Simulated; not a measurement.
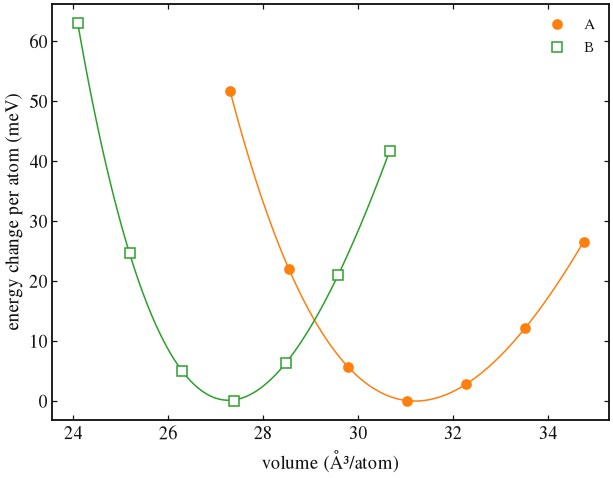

The figure compares two calculations of the energy against volume, each curve from its own zero. The first is for In, space group Pm-3m (No. 221).

The cell holds 1 atom.

Computed with an electronic-structure code: plane-wave DFT, scalar-relativistic PAW made under PBE with cores redone for the functional, no dispersion; the given relaxed cell is scaled uniformly, energy at zero smearing counts from the unscaled cell, pressure at the given Fermi-Dirac smearing is positive in compression. Level: RPBE, no spin polarisation.

- wave cutoff: 420 eV
- smearing width: 0.1 eV
- k mesh: 11×11×11

In the second, the level changes from RPBE to PBEsol, each curve being scaled from that level's own relaxed cell. The second calculation uses k mesh 12×12×12.

Which of A and B is the second calculation, and what did the change do?

Answer. B. The equilibrium volume falls from 31.21 to 27.28 Å³/atom (−13 %) and the bulk modulus rises from 26.1 to 41.2 GPa (+58 %).

V0 and the bulk modulus come from third-order Birch–Murnaghan fits.

Wall times: RPBE equation of state (7 runs), 0.49 to 0.83 s each on 2 threads of Intel Xeon Platinum 8488C (Sapphire Rapids); PBEsol equation of state (7 runs), 0.7 to 1.2 s each on 2 threads of Arm Neoverse V2. This isn't a like-for-like benchmark. The hosts were shared, and the program was a development build.
